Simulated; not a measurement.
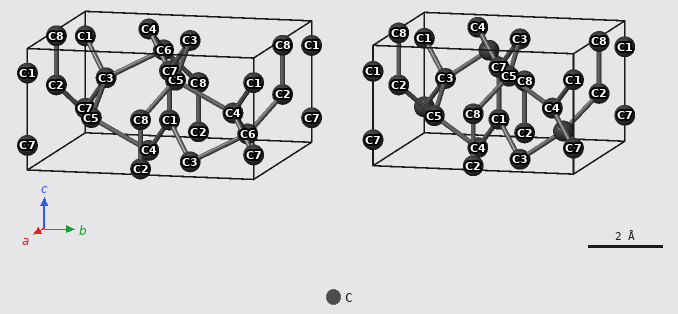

Two geometries of crystalline C (a generated structure, set up in I4_122) (coarse preliminary run), drawn at one scale. One is the start of a relaxation, the other its converged end. The picture is a ball-and-stick view of the conventional cell (2 times the calculation's cell), seen slightly off an axis. Lengths and directions refer to the drawn axes.

All numbers below come from an electronic-structure code, DFT PBE, scalar-relativistic, plane waves, PAW. (plane-wave cutoff 420 eV; k-point mesh 6 × 6 × 6; occupations gaussian; smearing width 0.1 eV; no spin polarisation; cell and atoms relaxed; force threshold 0.04 eV/Å; at most 70 steps)

> Which geometry has the lower energy?

The left one is the relaxed one. After 8 accepted moves (10 points after the start) the energy has fallen by 512 meV per atom. Largest force component: 4.2 eV/Å at the start, 0.022 eV/Å at the end. The pressure goes from 53.97 to 0.12 GPa. The SCF was repeated twice at an unchanged geometry on a basis and grid sized afresh for the cell, which shifted the energy by 25.0 meV per atom at most. The largest moves relative to the cell, 0.17 Å, are those of C3, C4, C5 and C6. C4 goes along [1 1 0]. The drawn cell changes as follows: a = b 5.601 → 6.321 Å (+12.9 %), c 3.304 → 3.332 Å (+0.9 %); the volume changes by +28.4 %. Among the contacts that change: C3–C5 1.469 → 1.808 Å, C1–C7 1.427 → 1.349 Å, C1–C3 1.463 → 1.481 Å. Among the angles between lasting bonds that change: C5–C4–C6 108.4° → 102.3°, C5–C2–C6 100.1° → 95.9°, C1–C4–C7 79.9° → 84.1°. The space group stays I4_122 (No. 98). Cost: 13 s on 1 thread of AMD EPYC 9R45 96-Core Processor (Zen 5), with other jobs on the host, peak memory 0.41 GiB.
